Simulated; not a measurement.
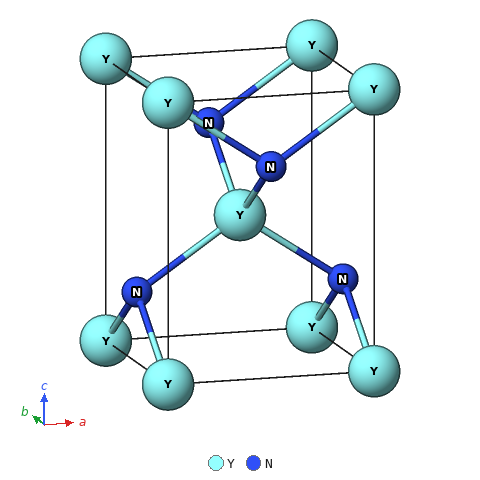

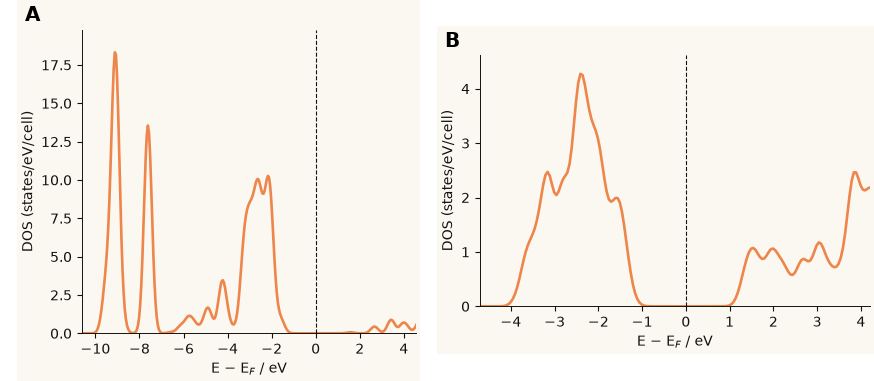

The first picture shows a structure, the second two computed total densities of states of different materials (energies from the Fermi level, put mid-gap where there is a gap; curves built from the levels of the k mesh are broadened by Gaussians of 0.3 to 0.4 eV). The structure was calculated with DFT, r2SCAN, plane waves, PAW, no spin polarisation.

Which plot belongs to the structure shown?

B. The structure is YN, space group I-4m2 (No. 119), 2 atoms in the cell, zincblende type, epitaxial (xy) strain +2.0%, and the calculation gives a gap of 2.4 eV. The other plot: A is CsCdCl$_{3}$, space group Pm-3m (No. 221), 5 atoms in the cell, cubic perovskite type (HSE06, gap 3.1 eV).

Wall time of the runs: r2SCAN single point (2 atoms), 7.5 s; HSE06 single point (5 atoms), 2.7 min. They ran on 2 threads (processor not recorded). The times give a sense of scale, and aren't a controlled comparison. The program was a development build.
